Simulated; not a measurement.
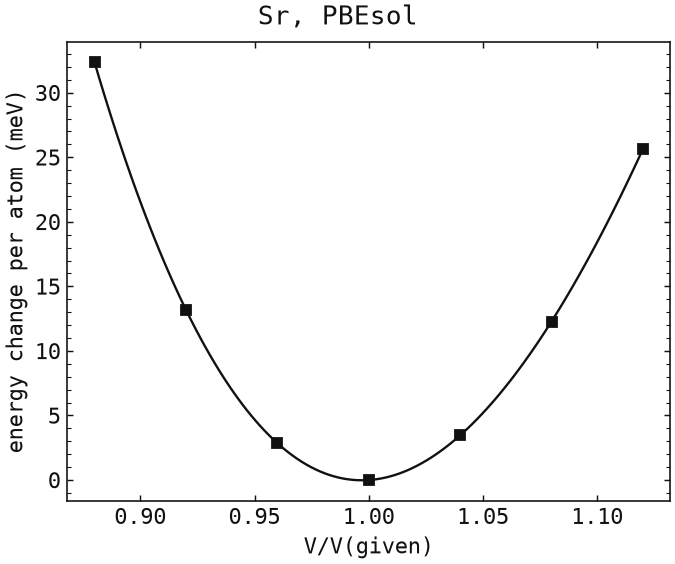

Method: plane-wave DFT, scalar-relativistic PAW made under PBE with cores redone for the functional, no dispersion; the given relaxed cell is scaled uniformly, energy at zero smearing counts from the unscaled cell, pressure at the given Fermi-Dirac smearing is positive in compression. Level: PBEsol, no spin polarisation.

```csv
setting,value
wave cutoff,420 eV
smearing width,0.1 eV
k mesh,10×10×3
```

Cell as given: a = 4.195 Å, b = 4.195 Å, c = 13.728 Å, α = 90.00°, β = 90.00°, γ = 120.00°; 4 atoms.

**Figure.** Energy change per atom against V/V(given) for Sr, space group P6_3/mmc (No. 194).

V(given) is 52.30 Å³/atom.

A third-order Birch–Murnaghan fit gives V0 = 52.15 Å³/atom, B0 = 12.2 GPa and B′ = 3.1. The energy change per atom is 32.35 meV at V/V(given) 0.88 and 25.64 meV at 1.12; the lowest computed point is at V/V(given) 1.00 (0.00 meV).

One of the inputs:
```
crystal:
  lattice:
    - [4.1382838102, 0.0, 0.0]
    - [-2.0691419051, 3.5838589078, 0.0]
    - [0.0, 0.0, 13.5421278378]
  atoms:
    - { symbol: Sr, position: [1.0, 0.0, 1.0] }
    - { symbol: Sr, position: [1.0, 1.0, 0.5] }
    - { symbol: Sr, position: [0.3333333333, 0.6666666667, 0.25] }
    - { symbol: Sr, position: [0.6666666667, 0.3333333333, 0.75] }
hamiltonian:
  xc: pbesol
  pseudopotentials:
    kind: paw
    paw:
      Sr: "pseudopotentials/Sr.paw"
basis:
  ecutwfc: 420
  fft_grid_basis: typed
kpoints:
  mp_grid: { grid: [10, 10, 3], shift: [0, 0, 0] }
magnetization:
  spin_polarized: false
scf:
  occupations: { method: fermi_dirac, width: 0.1 }
  lower_state_search: "off"
output:
  stress: true
  write_density: true
  write_potential: true
  elf: true
  volumetric_format: npy
```

Time and hardware: 7 timed runs behind this (PBEsol equation of state; inputs of 4 atoms) needed 1.8 to 2.9 s of wall time each (median 2.2 s), on 2 threads of Intel Xeon 6975P-C (Granite Rapids). The hosts were shared, so the times are rough. The program was a development build.
